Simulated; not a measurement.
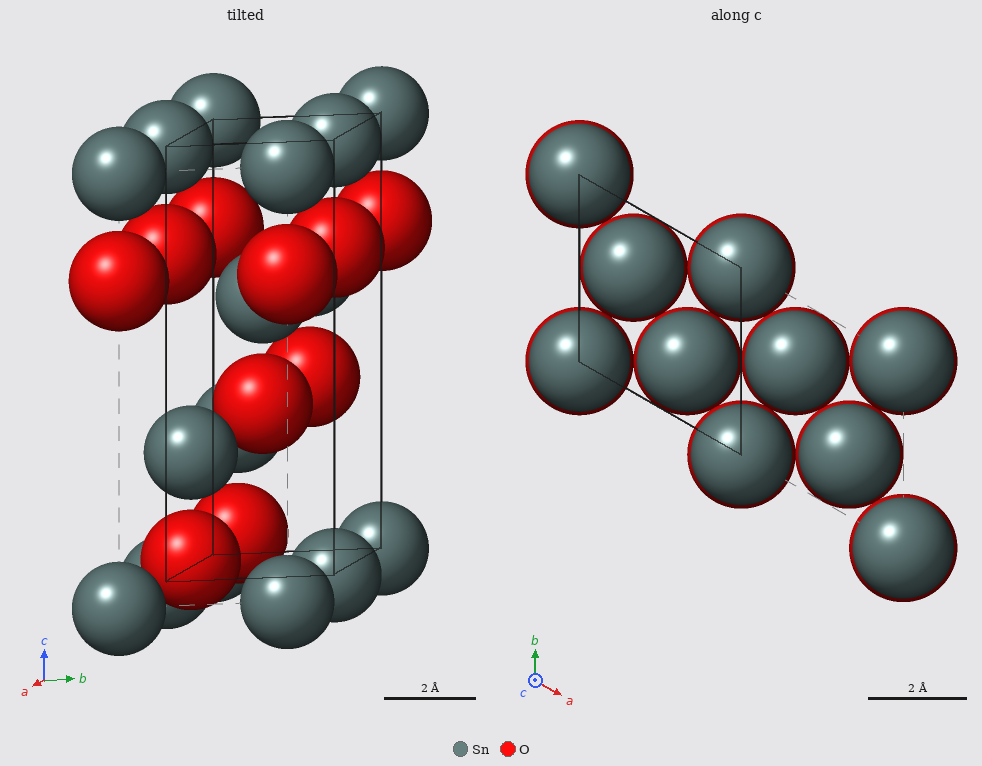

Space-filling representation of a periodic structure, projected slightly off an axis and along the c axis. The solid box is one conventional unit cell, and 2×1×1 cells are shown.

SnO, space group R3m (No. 160), a = 3.83 Å, b = 3.83 Å, c = 9.72 Å, α = 90.00°, β = 90.00°, γ = 120.00°.

The numbers come from an electronic-structure code, DFT, r2SCAN, plane waves, PAW, using plane waves up to 500 eV, k-points about 0.25 Å⁻¹ apart, Fermi-Dirac smearing of 0.02 eV, no spin polarisation.

Is the electronic structure metallic or gapped?

No gap: in this calculation bands cross the Fermi level.

Which way would the volume go on relaxing?

The computed pressure is -2.6 GPa (stretched: it would shrink).

Provenance: a structure type filled with these elements by a generator (whether the compound takes this form wasn't checked). The cell was then strained or its atoms displaced on purpose. It was run through an electronic-structure code as a DFT input.

Run time: the r2SCAN single point behind this (2 atoms in its input) took 8.6 s of wall time on 4 threads (processor not recorded). The command was `dft run input.yaml --threads 4 --pin off --max-ram 3686MiB --backend cpu --events-out ev --progress --plain --runs-dir out`. The program was a development build.
